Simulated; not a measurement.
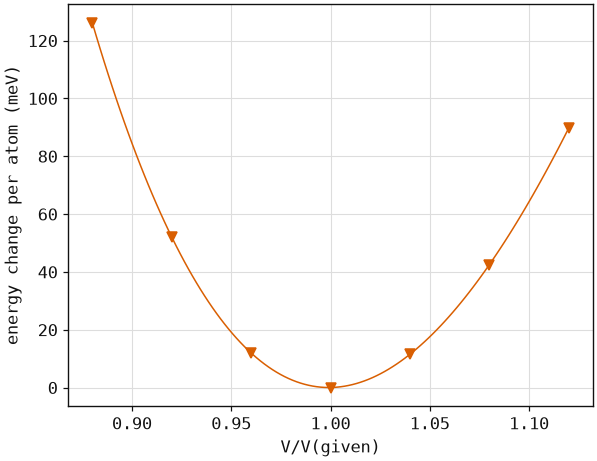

The plot gives the computed energy change per atom against V/V(given).

How it was computed, with an electronic-structure code: plane-wave DFT, scalar-relativistic PAW made under PBE with cores redone for the functional, no dispersion; the given relaxed cell is scaled uniformly, energy at zero smearing counts from the unscaled cell, pressure at the given Fermi-Dirac smearing is positive in compression. Level: revPBE, no spin polarisation.

Question: For which of these solids was it computed?
A. Hf, P6/mmm (No. 191), 22.8 Å³/atom
B. Be, Pm-3m (No. 221), 10.5 Å³/atom
C. Re, Fd-3m (No. 227), 22.8 Å³/atom

Answer: A, Hf: energy change per atom from 0 meV to 126 meV, V0 22.75 Å³/atom, B0 103 GPa. The others give: Be, energy change per atom from 0.00 meV to 42.19 meV, V0 10.5 Å³/atom, B0 73 GPa; Re, energy change per atom from 0 meV to 218 meV, V0 22.77 Å³/atom, B0 173 GPa.

Time and hardware: 21 timed runs behind this (revPBE equation of state) took 0.36 to 6.1 s of wall time each (median 1.2 s), on 2 threads of various AMD EPYC and Intel Xeon processors. The hosts were shared, so the times are rough. The program was a development build.
